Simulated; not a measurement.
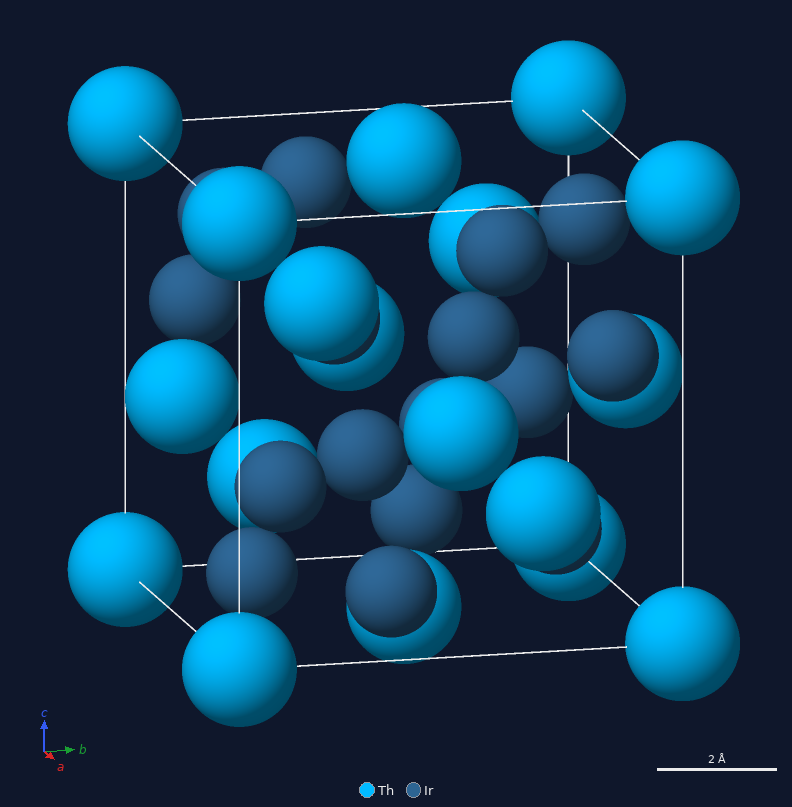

An orthographic spheres-only view of the structure, slightly off an axis. The frame is the conventional unit cell; atoms at its boundary are shown with their periodic copies.

ThIr2, cubic Laves phase (C15, MgCu₂ type), space group Fd-3m (No. 227), a = 7.708 Å, b = 7.708 Å, c = 7.708 Å, α = 90.00°, β = 90.00°, γ = 90.00°. Provenance: a structure type known for this compound. The cell was then set to another volume. The program was used for an electronic-structure calculation on it.

This one geometry was computed with an electronic-structure code (DFT, plane waves, PAW) at five levels of theory: PBE, PBE with spin-orbit coupling, LDA, r2SCAN and PBEsol.

**Which level gives the highest pressure at this volume, and what does that say about its equilibrium volume?**

Highest: PBE (0.0 GPa) and PBE with spin-orbit coupling (0.2 GPa), which points to the largest equilibrium volume. Lowest, with the smallest volume: LDA (-11.0 GPa). Levels within 0.5 GPa of each other can't be told apart.

**How does the band gap change with the level of theory?**

All levels give a metal.

**Collect the results in a table.**

| level | cutoff (eV) | k-mesh of the run's cell | gap (eV) | pressure (GPa) |
| --- | --- | --- | --- | --- |
| PBE | 420 | 8×8×8 | metal | 0.0 |
| PBE with spin-orbit coupling | 420 | 8×8×8 | metal | 0.2 |
| LDA | 420 | 8×8×8 | metal | -11.0 |
| r2SCAN | 500 | 8×8×8 | metal | -2.8 |
| PBEsol | 420 | 8×8×8 | metal | -7.4 |

Gaps are taken on the k-mesh, the band path or extra points of each run.

Wall time of the runs with 6 atoms in the input: PBE single point, 3.6 s; LDA single point, 4.6 s; PBEsol single point, 4.6 s; r2SCAN single point, 11 s; PBE single point with spin-orbit coupling, 49 s. They ran on 4 threads of Arm Neoverse V1. The times give a sense of scale, and aren't a controlled comparison. The hosts were shared with other jobs. The program was a development build.
